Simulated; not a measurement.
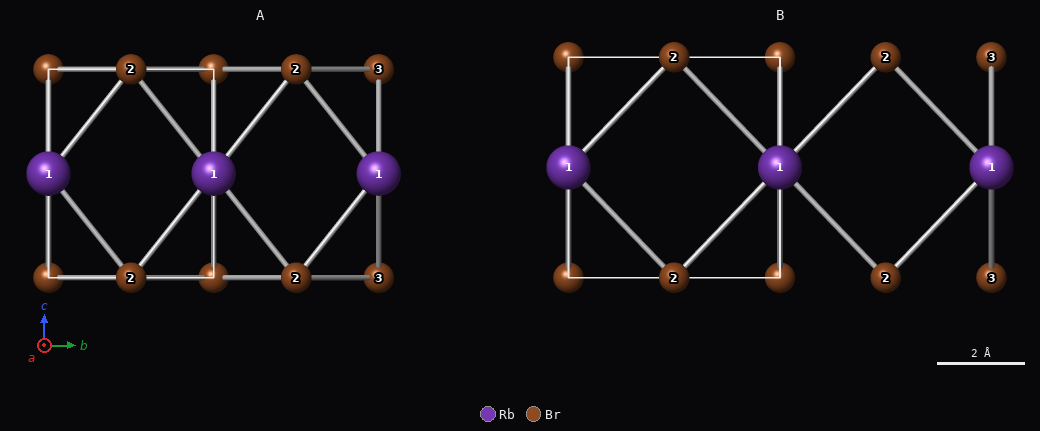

Two geometries of solid RbBr2 (a generated structure, set up in P4/mmm) (coarse preliminary run), drawn at one scale. One is the start of a relaxation, the other its converged end. The picture is a ball-and-stick view of the cell of the calculation, repeated 1 × 2 × 1 with one cell outlined, seen along the a axis.

Computed with DFT PBE, scalar-relativistic, plane waves, PAW. (plane-wave cutoff 420 eV; k-point mesh 4 × 4 × 4; occupations gaussian; smearing width 0.1 eV; no spin polarisation; cell and atoms relaxed; force threshold 0.04 eV/Å; at most 70 steps)

> Which geometry has the lower energy?

Structure B is the relaxed one. No atom moves by more than 0.005 Å relative to the cell. The drawn cell changes as follows: a = b 3.802 → 4.870 Å (+28.1 %), c 4.795 → 5.074 Å (+5.8 %); the volume changes by +73.6 %. Among the contacts that change: Br2–Br3 2.689 → 3.444 Å, Rb1–Br2 3.060 → 3.516 Å. Bond angles that change, for instance: Rb1–Br3–Rb1 103.2° → 92.4°, Rb1–Br3–Rb1 76.8° → 87.6°. The space group stays P4/mmm (No. 123). Over 8 accepted moves (10 points after the start) the energy falls by 1074 meV per atom. All forces vanish by symmetry, so only the cell relaxes. Pressure: 31.63 GPa at the start and 0.03 GPa at the end. The SCF was repeated twice at an unchanged geometry on a basis and grid sized afresh for the cell, which shifted the energy by 23.9 meV per atom at most.

Limits of the set-up: the k-point mesh may be coarse for a cell with partly filled bands; an odd number of electrons was run without spin polarisation, which fails if the electron would localise.

Timing: the PBE cell relaxation behind this (3 atoms in its input) took 19 s (wall time) on one thread of Arm Neoverse V1, with a peak memory of 0.35 GiB. The command was `dft run input.yaml --threads 1 --pin off --max-ram 2048MiB --backend cpu --events-out ev --progress --plain --runs-dir out`. The host was shared, so the time is rough. The program was a development build.
